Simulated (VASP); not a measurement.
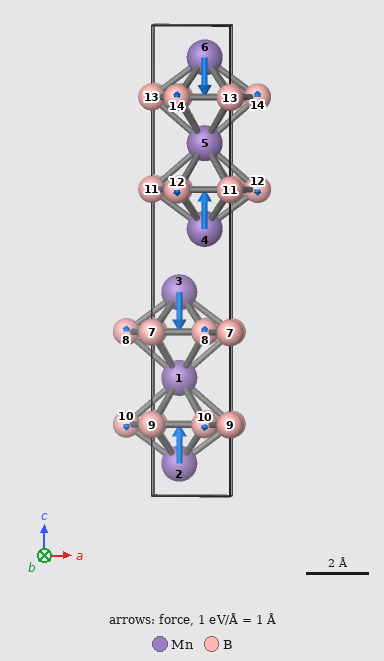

Starting geometry of solid Mn3B4 (a generated structure, set up in P6_3/mmc) with the computed forces as blue arrows. Style: ball-and-stick. Shown: the cell of the calculation, from a free direction.

The run lets cell and atoms move.

Level of theory: VASP, Kohn-Sham DFT of a periodic cell, PBE, VASP PAW PBE potentials, recommended.

Input file:
```
ALGO = Normal
EDIFF = 1E-6
EDIFFG = -0.01
ENCUT = 520
GGA = PE
IBRION = 2
ISIF = 3
ISMEAR = 0
KPAR = 8
LASPH = T
LCHARG = F
LREAL = F
LWAVE = F
NELM = 120
NSW = 70
PREC = Accurate
SIGMA = 0.1
```

Launched with:
```bash
cat potpaw_PBE.64/Mn_pv/POTCAR potpaw_PBE.64/B/POTCAR > POTCAR
mpirun -np 8 vasp_std > vasp.out
```

> What follows when this structure is relaxed?

It isn't relaxed: the largest force vector, on Mn atoms, is 1.29 eV/Å. The atoms end up moving mostly along the starting forces (cosine between the two patterns 0.93). The largest moves relative to the cell, 0.053 Å, are those of Mn2, Mn3, Mn4 and Mn6. Mn2 goes along +c. Largest moves by element: Mn 0.053 Å, B 0.020 Å. The volume changes by −2.2 %, with a = b 2.967 → 2.969 Å (+0.1 %), c 15.231 → 14.882 Å (−2.3 %). Some distances before and after: Mn1–Mn2 2.775 → 2.658 Å, Mn2–B10 2.136 → 2.087 Å, Mn2–Mn6 2.684 → 2.730 Å, Mn2–B9 2.139 → 2.103 Å. Bond angles that change, for instance: B7–Mn3–B8 106.5° → 109.8°, B8–Mn3–B8 88.0° → 90.7°. The space group stays P6_3/mmc (No. 194). The energy falls by 0.263 eV per cell of the calculation in 11 geometry steps. The largest force component goes from 1.3 to 0.0059 eV/Å. The pressure goes from −7.46 to 0.01 GPa.

Limits of the set-up: an element that often carries a moment was run without spin polarisation.

Timing: the PBE cell relaxation behind this (14 atoms in its input) took 13 min on 8 MPI ranks of Intel Xeon Platinum 8375C (Ice Lake). The host was shared with other jobs, which can slow a run.
